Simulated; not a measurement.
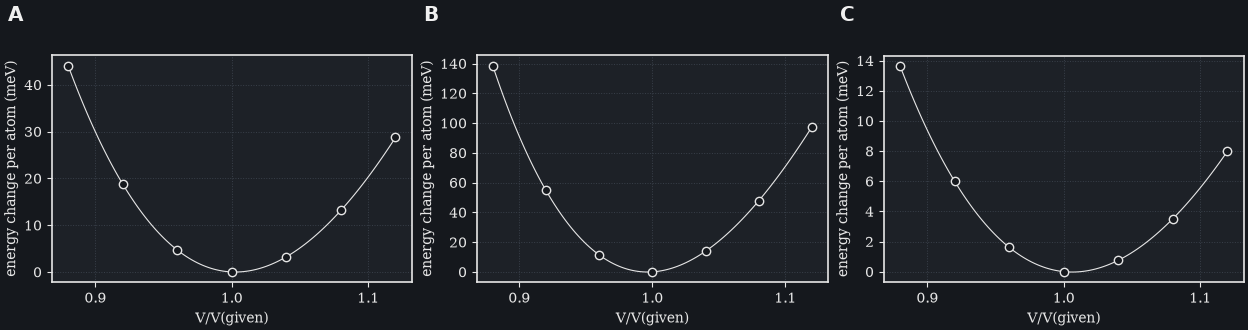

Each panel shows the energy change per atom against V/V(given) for one of these solids: Be, Pm-3m (No. 221), 9.8 Å³/atom; Cs, P6/mmm (No. 191), 96.1 Å³/atom; Ni, Im-3m (No. 229), 10.1 Å³/atom.

How it was computed, with an electronic-structure code: plane-wave DFT, scalar-relativistic PAW made under PBE with cores redone for the functional, no dispersion; the given relaxed cell is scaled uniformly, energy at zero smearing counts from the unscaled cell, pressure at the given Fermi-Dirac smearing is positive in compression. Level: LDA, no spin polarisation.

Match the panels to the solids.

A is Be (energy change per atom from 0.00 meV to 44.08 meV, V0 9.824 Å³/atom, B0 80.1 GPa); B is Ni (energy change per atom from 0 meV to 139 meV, V0 10.03 Å³/atom, B0 254 GPa); C is Cs (energy change per atom from 0.00 meV to 13.63 meV, V0 96.69 Å³/atom, B0 2.41 GPa).

For Ni, limits of the calculation: held non-magnetic: a magnetic state may lie lower.

Timing: 21 timed runs behind this took 0.25 to 3.1 s of wall time each (median 0.88 s), on 2 threads of various AMD EPYC, Arm Neoverse and Intel Xeon processors. The hosts were shared with other jobs. The program was a development build.
